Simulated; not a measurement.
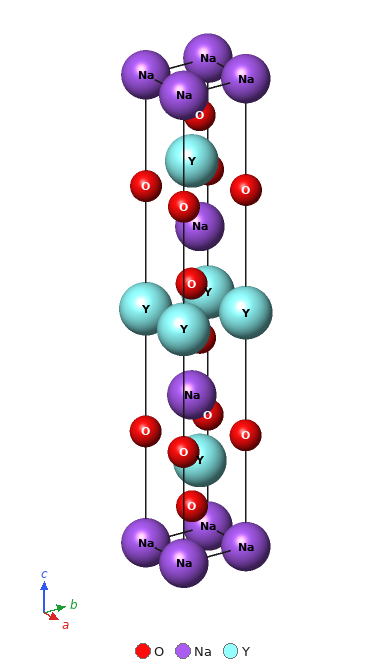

A spheres-only picture of a crystal structure, seen slightly off an axis. The parallelepiped is the drawn cell (a repeat of the simulation cell).

NaYO2, a = 3.404 Å, b = 3.324 Å, c = 16.490 Å, α = 90.00°, β = 90.00°, γ = 117.66°. Strictly the space group is P-1 (No. 2, within 0.01 Å). It is a distorted form of a rhombohedral (trigonal R) structure, space group R-3m (No. 166) within 0.45 Å: α-NaFeO₂ type. It derives from a structure type filled with these elements by a generator (whether the compound takes this form wasn't checked). The cell was then strained or its atoms displaced on purpose. It was run through an electronic-structure code as a DFT input.

This one geometry was computed with an electronic-structure code (DFT, plane waves, PAW) at three levels of theory: PBE, HSE06 and r2SCAN. It was relaxed with r2SCAN and then strained.

> Which level gives the highest pressure at this volume, and what does that say about its equilibrium volume?

Highest: PBE (2.5 GPa), which points to the largest equilibrium volume. Lowest, with the smallest volume: HSE06 (-0.4 GPa). Levels within 0.5 GPa of each other can't be told apart.

> How does the band gap change with the level of theory?

PBE: a gap of 4.33 eV, direct; r2SCAN: a gap of 5.02 eV, indirect; HSE06: a gap of 5.91 eV, direct.

> Collect the results in a table.

| level | cutoff (eV) | k-mesh of the run's cell | gap (eV) | pressure (GPa) |
| --- | --- | --- | --- | --- |
| PBE | 420 | 8×8×8 | 4.33 | 2.5 |
| HSE06 | 420 | 6×6×6 | 5.91 | -0.4 |
| r2SCAN | 500 | 8×8×8 | 5.02 | 0.1 |

Gaps are taken on the k-mesh, the band path or extra points of each run.

Wall times with 4 atoms in the input: PBE single point, 4.3 s; r2SCAN single point, 12 s; HSE06 single point, 2 min. They ran on 4 threads (processor not recorded). Each time covers all that its run computed. The program was a development build.
